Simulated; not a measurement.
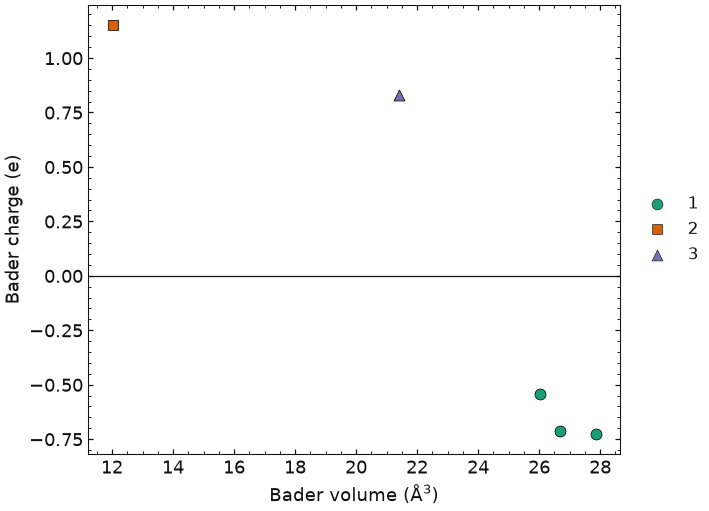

Bader charges of the atoms (positive: electrons lost), against the volumes of their basins.

The material is CdPS3, space group C2/m (No. 12), 10 atoms in the cell.

DFT with r2SCAN, PAW plane waves, no spin polarisation, 5×5×5 k mesh, 500 eV cutoff, Fermi-Dirac smearing of 0.1 eV.

Question: Which number is which element?

Answer: 1 is S; 2 is P; 3 is Cd. The Bader charges are P +1.15 e, Cd +0.83 e and S from −0.73 to −0.54 e.

The structure was built from a prototype or by substitution, so it need not be a known phase. The atoms aren't at rest in this cell (largest force 0.7 eV/Å), so the relaxed material can differ.

Time and hardware: the run behind this (10 atoms in its input) took 3.6 min of wall time on one thread (processor not recorded). The program was a development build.
